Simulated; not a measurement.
System: ZnCu, space group Pm-3m (No. 221) (one of a set of cubic test structures, which need not be the stable phase).

Method: equation of state of a cubic crystal from periodic Kohn-Sham density functional theory without spin, third-order Birch-Murnaghan fit to the free energies; pressure corrected for the finite basis (development build). Level: HSE06.

structure type CsCl; atoms in cell 2; space group number 221; lattice centring simple cubic; k mesh 4×4×4; occupation method Fermi–Dirac; occupation width 0.1 eV; wave cutoff 420 eV; datasets soft-1 PAW; density tolerance 1e-10 eV; bands 20; density cutoff ratio 4; search for lower states default; exchange singularity regularized.

Describe the result: the energy above the lowest point and pressure against volume. The volume takes the values 12.05, 12.44, 12.84, 13.23, 13.62 Å³/atom.

A third-order Birch–Murnaghan fit gives V0 = 12.87 Å³/atom, B0 = 116 GPa and B′ = 5.1. The energy above the lowest point is 21.8 meV/atom at volume 12.05 Å³/atom and 14.0 meV/atom at 13.62 Å³/atom; the lowest computed point is at volume 12.84 Å³/atom (0.0 meV/atom), and no other minimum shows. The pressure falls from 9.1 GPa at volume 12.05 Å³/atom to −5.8 GPa at 13.62 Å³/atom, and changes sign near 12.88 Å³/atom.

```json
{"volume (Å³/atom)": "12.05", "energy above the lowest point (meV/atom)": "21.8", "pressure (GPa)": "9.1"}
{"volume (Å³/atom)": "12.44", "energy above the lowest point (meV/atom)": "5.5", "pressure (GPa)": "4.3"}
{"volume (Å³/atom)": "12.84", "energy above the lowest point (meV/atom)": "0.0", "pressure (GPa)": "0.3"}
{"volume (Å³/atom)": "13.23", "energy above the lowest point (meV/atom)": "3.3", "pressure (GPa)": "-3.0"}
{"volume (Å³/atom)": "13.62", "energy above the lowest point (meV/atom)": "14.0", "pressure (GPa)": "-5.8"}
```

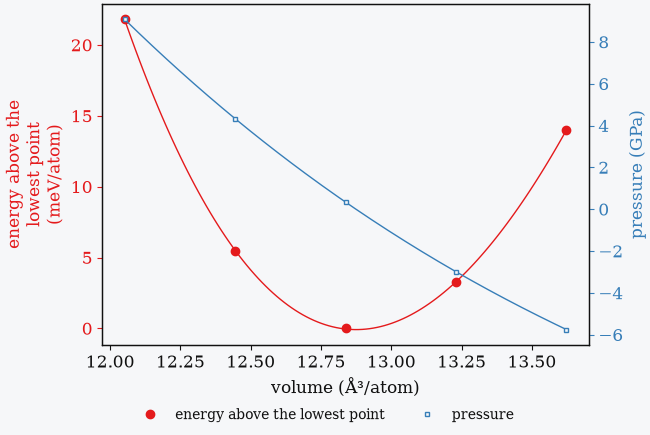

Limits of the calculation: coarse k-mesh, values are not converged in k.
